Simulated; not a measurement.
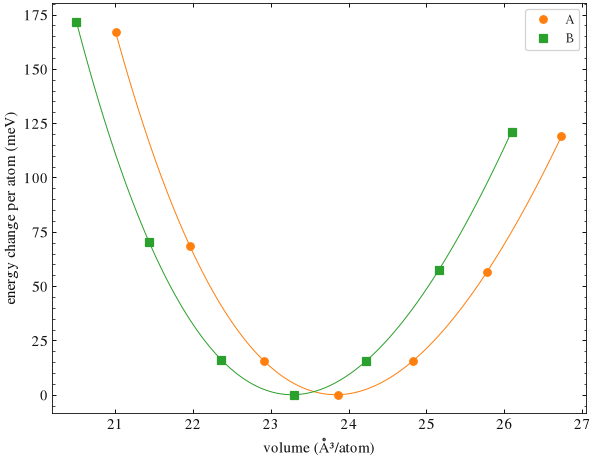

The figure compares two calculations of the energy against volume, each curve from its own zero. The first is for W, space group Fd-3m (No. 227).

The cell holds 2 atoms.

Computed with an electronic-structure code: plane-wave DFT, scalar-relativistic PAW made under PBE with cores redone for the functional, no dispersion; the given relaxed cell is scaled uniformly, energy at zero smearing counts from the unscaled cell, pressure at the given Fermi-Dirac smearing is positive in compression. Level: LDA, no spin polarisation.

- wave cutoff: 420 eV
- smearing width: 0.1 eV
- k mesh: 11×11×11

In the second, the level changes from LDA to PBEsol, each curve being scaled from that level's own relaxed cell.

**Which of A and B is the second calculation, and what did the change do?**

A. The equilibrium volume rises from 23.27 to 23.84 Å³/atom (+2.4 %) and the bulk modulus falls from 136 to 130 GPa (−4.4 %).

V0 and the bulk modulus come from third-order Birch–Murnaghan fits.

Time and hardware: 14 timed runs behind this (inputs of 2 atoms) took 0.95 to 1.6 s of wall time each (median 1.2 s), on 2 threads of Arm Neoverse V2 (where recorded). Some hosts were shared, and the program was a development build.
